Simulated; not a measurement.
TiBe2

```
CELL_PARAMETERS angstrom
5.53203 0.00000 0.00000
0.00000 5.53203 0.00000
0.00000 0.00000 5.53203
ATOMIC_POSITIONS crystal
Ti 0.00000 0.00000 0.00000
Ti 0.50000 0.50000 0.00000
Ti 0.50000 0.00000 0.50000
Ti 0.00000 0.50000 0.50000
Be 0.25000 0.25000 0.25000
Be 0.75000 0.75000 0.25000
Be 0.75000 0.25000 0.75000
Be 0.25000 0.75000 0.75000
Be 0.75000 0.25000 0.25000
Be 0.25000 0.75000 0.25000
Be 0.25000 0.25000 0.75000
Be 0.75000 0.75000 0.75000
```

Space group Fm-3m; a structure generated by program, which may or may not match a known phase; computed without spin polarisation.

All numbers below come from DFT PBE, scalar-relativistic, plane waves, PAW.

In a PAW calculation such maps are meaningful between the atoms, not at the nuclei.

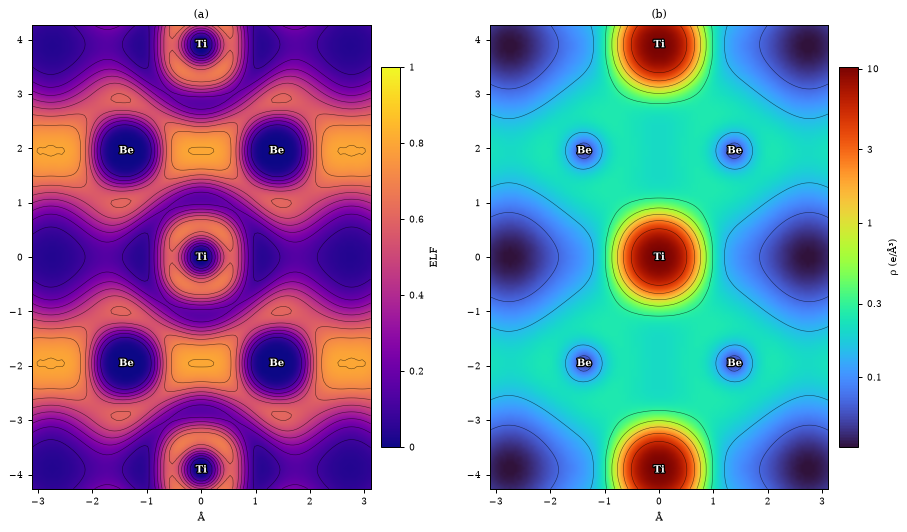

Figure 1. (a) ELF; (b) valence charge density (pseudo) on the (101) plane of the conventional cell.

> Read the bonding off the picture.

- Atoms in the plane: Ti and Be.
- Ti–Be (2.40 Å): ρ at the midpoint is about 0.28 e/Å³; the ELF is about 0.25 at the midpoint: no shared electron pair shows on this line.
- Between the atoms the lowest density in this plane is 0.04 e/Å³.
- The features right at Ti lie inside the PAW spheres, where the map follows smoothed inner orbitals and isn't to be read closely.

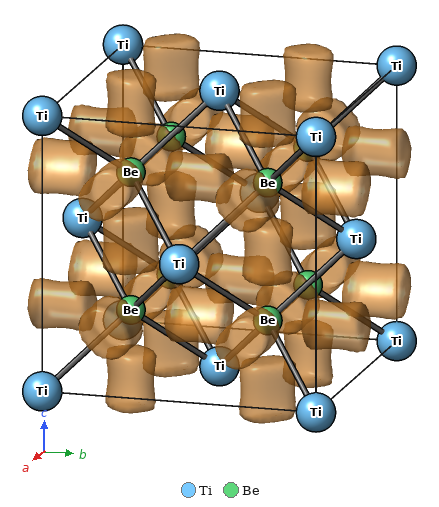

Figure 2. Isosurface of the ELF at 0.65 (orange), seen slightly off an axis. Core shells and regions of very low density are left out. Sticks mark near contacts.

> What do the ELF domains correspond to?

At this value the surface marks out 24 pockets between the atoms, centred on no nucleus (multi-centre or interstitial), counted in one cell of 12 atoms. Regions shared between cells count once.

> Does the calculation give a band gap?

It has no gap at the Fermi level in this calculation.

Timing: the PBE cell relaxation behind this (3 atoms in its input) took 21 s on one thread of Arm Neoverse N1, with a peak memory of 0.36 GiB. Command: `dft run input.yaml --threads 1 --pin off --max-ram 2560MiB --backend cpu --events-out ev --progress --plain --runs-dir out`. The host was shared, and the program was a development build.
